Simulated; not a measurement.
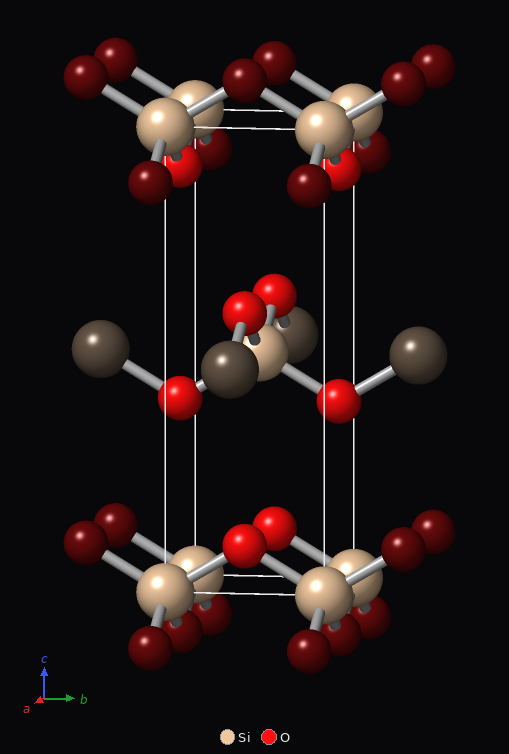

The figure gives a ball-and-stick picture of the atoms, viewed slightly off an axis. The edges of the conventional unit cell are marked. Atoms just outside the outline that bond to atoms inside are added, in fainter colours.

SiO2, space group P4_2/nmc (No. 137), a = 2.825 Å, b = 2.825 Å, c = 8.189 Å, α = 90.00°, β = 90.00°, γ = 90.00°. Origin of the cell: a structure type filled with these elements by a generator (whether the compound takes this form wasn't checked). Earlier steps of the study may have refined or changed the cell and positions. It was run through an electronic-structure code as a DFT input.

This one geometry was computed with an electronic-structure code (DFT, plane waves, PAW) at four levels of theory: PBE0, r2SCAN, PBE and HSE06. It was relaxed beforehand with r2SCAN.

Q: Which level gives the highest pressure at this volume, and what does that say about its equilibrium volume?

A: Highest: PBE (6.5 GPa), which points to the largest equilibrium volume. Lowest, with the smallest volume: PBE0 (-0.1 GPa), r2SCAN (0.0 GPa) and HSE06 (0.0 GPa). Levels within 0.5 GPa of each other can't be told apart.

Q: How does the band gap change with the level of theory?

A: PBE: a gap of 5.18 eV, indirect; r2SCAN: a gap of 5.93 eV, indirect; HSE06: a gap of 7.09 eV, indirect; PBE0: a gap of 7.86 eV, indirect.

Q: Collect the results in a table.

A:
| level | cutoff (eV) | k-mesh of the run's cell | gap (eV) | pressure (GPa) |
| --- | --- | --- | --- | --- |
| PBE0 | 420 | 6×6×2 | 7.86 | -0.1 |
| r2SCAN | 500 | 10×10×4 | 5.93 | 0.0 |
| PBE | 420 | 10×10×4 | 5.18 | 6.5 |
| HSE06 | 420 | 6×6×2 | 7.09 | 0.0 |

Gaps are taken on the k-mesh, the band path or extra points of each run.

Wall-clock times with 6 atoms in the input: PBE band structure, 2.7 s on 2 threads; r2SCAN single point, 4.9 s on 2 threads; HSE06 single point, 75 s on one NVIDIA H100 GPU, with 2 threads; PBE0 single point, 1.8 min on one NVIDIA H100 GPU, with 2 threads. They ran on 2 threads of AMD EPYC 7R13 (Zen 3), plus one NVIDIA H100 GPU for 2 of the runs. The times give a sense of scale, and aren't a controlled comparison. The hosts were shared, and the program was a development build.
